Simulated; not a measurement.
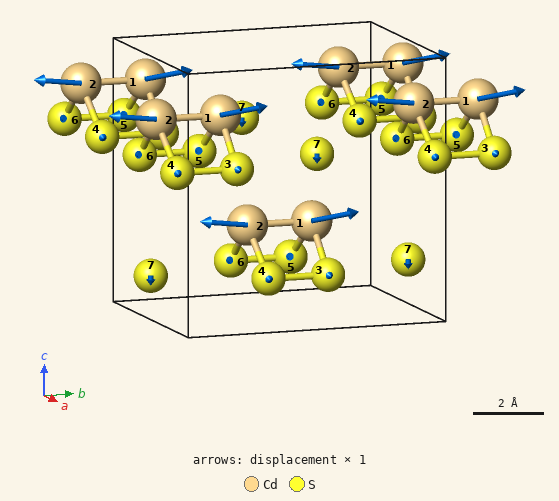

A relaxation of crystalline Cd₂S₅ (built on the random type) (coarse preliminary run). The starting structure is drawn; blue arrows show the displacements (the part carried along by the change of the cell is left out), at their true length.

Style: ball-and-stick. Shown: the conventional cell (2 times the calculation's cell), slightly off an axis. Lengths and directions refer to the drawn axes.

Case: random cell with space group Imm2 (No. 44).

The calculation used an electronic-structure code, DFT PBE, scalar-relativistic, plane waves, PAW.

The input:
```yaml
crystal:
  lattice:
    - [-3.1670454414, 3.9320836003, 3.8440789957]
    - [3.1670454414, -3.9320836003, 3.8440789957]
    - [3.1670454414, 3.9320836003, -3.8440789957]
  atoms:
    - { symbol: Cd, position: [0.9611814653, 0.8361814653, 0.125] }
    - { symbol: Cd, position: [0.7111814653, 0.8361814653, 0.875] }
    - { symbol: S, position: [0.7823796501, 0.9166666667, 0.3657129834] }
    - { symbol: S, position: [0.5509536832, 0.9166666667, 0.1342870166] }
    - { symbol: S, position: [0.7823796501, 0.4166666667, 0.8657129834] }
    - { symbol: S, position: [0.5509536832, 0.4166666667, 0.6342870166] }
    - { symbol: S, position: [0.1666666667, 0.6666666667, 0.5] }
basis:
  ecutwfc: 420
kpoints:
  mp_grid: { grid: [4, 4, 4] }
hamiltonian:
  xc: pbe
scf:
  occupations: { method: gaussian, width: 0.1 }
  lower_state_search: "off"
output:
  forces: true
  stress: true
  eigenvalues: true
relax:
  adjacent_minimum: "off"
  f_tol: 0.04
  max_steps: 70
  cell: { stress_tol: 0.4 }
```

Which element moves most?

Cadmium: up to 1.46 Å, against 0.29 Å for sulfur.

What happened in the run?

The energy falls by 2255 meV per atom in 12 accepted moves (13 points after the start). The largest force component goes from 23 to 0.013 eV/Å. Pressure: 36.23 GPa at the start and 0.04 GPa at the end. At 1 point the geometry stayed and the basis and grid were re-selected for the new cell (energy shift of 0.2 meV per atom at most each time). The largest moves relative to the cell, 1.46 Å, are those of Cd1 and Cd2. Cd2 goes roughly along −b. Largest moves by element: Cd 1.46 Å, S 0.29 Å. The volume changes by +6.3 %, with a 6.334 → 6.517 Å (+2.9 %), b 7.864 → 8.414 Å (+7.0 %), c 7.688 → 7.423 Å (−3.4 %). Near-neighbour distances that change, for instance: Cd1–Cd2 1.966 → 5.004 Å, Cd1–S4 3.622 → 2.758 Å, Cd1–S7 3.224 → 2.427 Å, Cd1–S3 2.052 → 2.782 Å. New near contacts form: Cd1–S4 (3.62 → 2.76 Å), Cd1–S6 (3.62 → 2.76 Å), Cd1–S7 (3.22 → 2.43 Å), Cd2–S3 (3.62 → 2.76 Å). Near contacts open: Cd1–Cd2 (1.97 → 5.00 Å). Among the angles between lasting bonds that change: Cd1–S3–S4 92.0° → 122.7°, S3–Cd1–S5 101.0° → 82.2°. The space group stays Imm2 (No. 44).

Run time: the PBE cell relaxation behind this (7 atoms in its input) needed 5.5 min of wall time on one thread (processor not recorded). The program was a development build.
